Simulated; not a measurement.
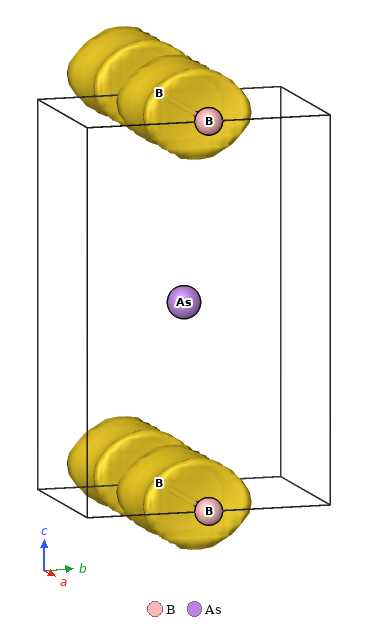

The picture shows: BAs. Isosurface of the ELF at 0.75 (yellow), seen slightly off an axis. Core shells and regions of very low density are left out. Sticks mark near contacts.

Space group Pmmm; a generated structure, not necessarily the stable one; computed pressure about 4 GPa in this cell.

Level of theory: Kohn-Sham DFT of a periodic cell, r2SCAN, spin-orbit coupling, built-in PAW.

In a PAW calculation such maps are meaningful between the atoms, not at the nuclei.

```
CELL_PARAMETERS angstrom
2.12755 0.00000 0.00000
0.00000 3.17406 0.00000
0.00000 0.00000 4.95098
ATOMIC_POSITIONS crystal
B 0.00000 0.50000 0.00000
As 0.50000 0.50000 0.50000
```

Where are the electrons localised?

At this value the surface marks out one region between bonded B–B atoms, counted in one cell of 2 atoms. Any copies at cell faces, edges or corners count once. Along the contacts the grid gives the following. B–B (2.13 Å): the ELF peaks at about 0.85 between the atoms. As–As (2.13 Å): the ELF peaks at about 0.65 between the atoms.

Cost: the r2SCAN band structure with spin-orbit coupling behind this (2 atoms in its input) took 29 s of wall time on 2 threads of Arm Neoverse V2, with a peak memory of 0.54 GiB. The host was shared, and the program was a development build.
